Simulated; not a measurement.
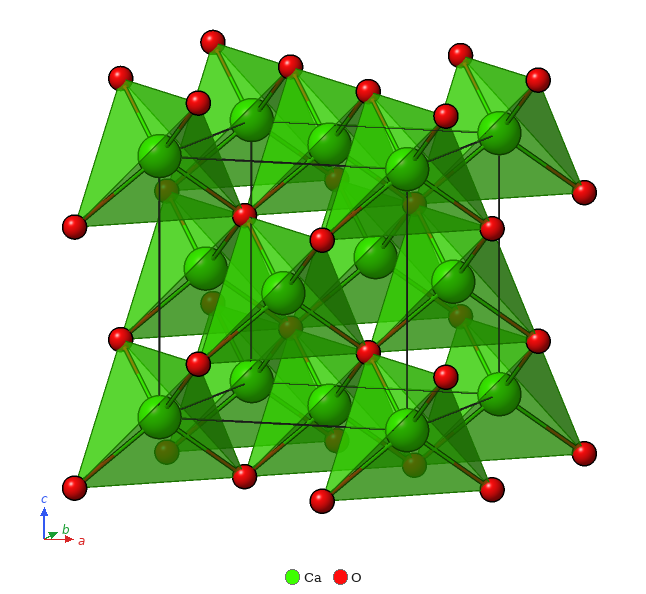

Structure drawing (polyhedral), viewed slightly off an axis. The parallelepiped is the drawn cell (a repeat of the simulation cell). A few atoms beyond the faces are included.

CaO, a = 5.213 Å, b = 5.277 Å, c = 5.213 Å, α = 90.00°, β = 90.00°, γ = 90.00°. Strictly the space group is I-4m2 (No. 119, within 0.01 Å). It is a distorted form of a face-centred cubic structure, space group F-43m (No. 216) within 0.25 Å: zinc blende (sphalerite type). The structure comes from a structure type filled with these elements by a generator (whether the compound takes this form wasn't checked). The cell was then strained or its atoms displaced on purpose. The program was used for an electronic-structure calculation on it.

This one geometry was computed with an electronic-structure code (DFT, plane waves, PAW) at three levels of theory: HSE06, r2SCAN and PBE. It was relaxed with r2SCAN and then strained.

**How does the band gap change with the level of theory?**

PBE: a gap of 3.28 eV, indirect; r2SCAN: a gap of 3.71 eV, indirect; HSE06: a gap of 4.67 eV, indirect.

**Collect the results in a table.**

| level | cutoff (eV) | k-mesh of the run's cell | gap (eV) | pressure (GPa) |
| --- | --- | --- | --- | --- |
| HSE06 | 420 | 6×6×6 | 4.67 | -0.9 |
| r2SCAN | 500 | 8×8×8 | 3.71 | -1.0 |
| PBE | 420 | 8×8×8 | 3.28 | 0.4 |

Gaps are taken on the k-mesh, the band path or extra points of each run.

Wall time of the runs with 2 atoms in the input: PBE single point, 1 s; r2SCAN single point, 2.6 s; HSE06 single point, 16 s. They ran on 4 threads (processor not recorded). Each time covers all that its run computed. The program was a development build.
